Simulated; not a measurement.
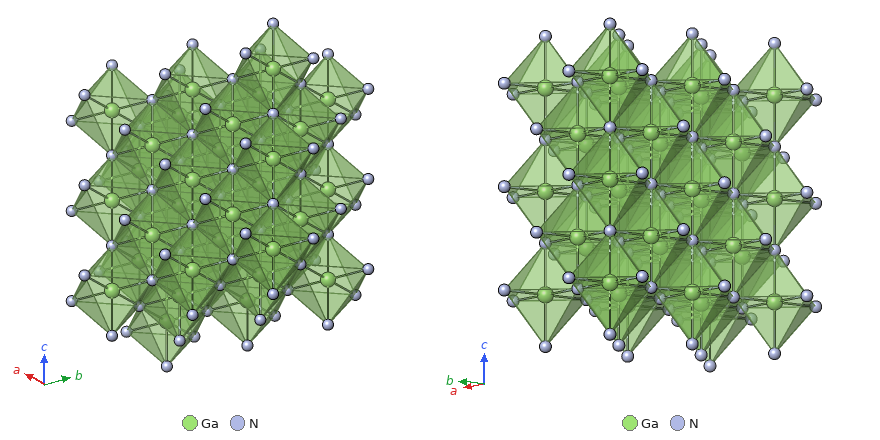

Polyhedra are drawn about Ga (bonds: Ga–N below 2.4 Å); other atoms are plain spheres. Two views of the same piece.

GaN (space group Fm-3m, No. 225): the input geometry of an electronic-structure calculation (not necessarily at equilibrium); the starting structure was generated, so it need not be a known form of this composition.

Sharing among the drawn polyhedra:

```
site       polyhedron  corner-sharing neighbours  edge-sharing  face-sharing  bond (Å)
  Ga  GaN6 octahedron                          6            12             0      2.11
```

They form a three-dimensional framework of corner- and edge-sharing octahedra.

The calculation behind this (2 atoms in its input) took 5.6 s of wall time on 2 threads (processor not recorded). The program was a development build.
